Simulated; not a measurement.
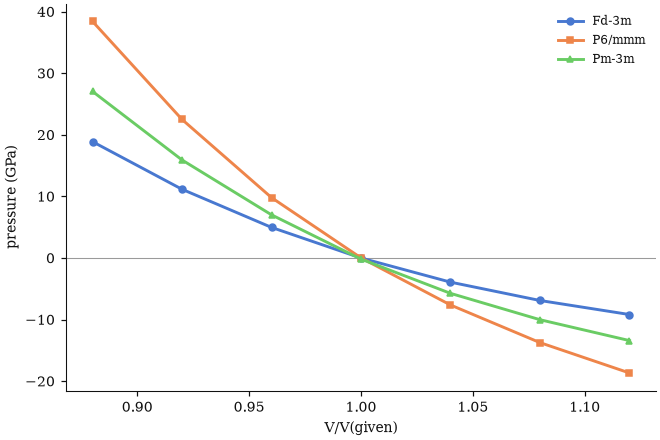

The plot gives the computed pressure against V/V(given), with one curve for each structure, for Co.

Computed with an electronic-structure code: plane-wave DFT, scalar-relativistic PAW made under PBE with cores redone for the functional, no dispersion; the given relaxed cell is scaled uniformly, energy at zero smearing counts from the unscaled cell, pressure at the given Fermi-Dirac smearing is positive in compression. Level: r2SCAN, spin-polarised.

```tsv
setting	value
wave cutoff	500 eV
smearing width	0.05 eV
```

Settings that differ: Fd-3m: k mesh 12×12×12; P6/mmm: k mesh 10×10×15; Pm-3m: k mesh 15×15×15; V(given) differs: Fd-3m 15.95 Å³/atom, P6/mmm 10.79 Å³/atom, Pm-3m 12.60 Å³/atom.

Order the curves by fitted bulk modulus, smallest first.

Answer. Fd-3m 109, Pm-3m 156, P6/mmm 219 GPa.

For Fd-3m: how does the pressure vary with V/V(given)?

Answer. It falls from 18.88 GPa at V/V(given) 0.88 to −9.19 GPa at 1.12, and changes sign near 1.00.

Limits of the calculation: search for a lower magnetic state is off.

Time and hardware: 21 timed runs behind this (r2SCAN equation of state) took 14 s to 2.1 min of wall time each (median 40 s), on one thread of Intel Xeon Platinum 8259CL (Skylake/Cascade Lake). The hosts were shared with other jobs. The program was a development build.
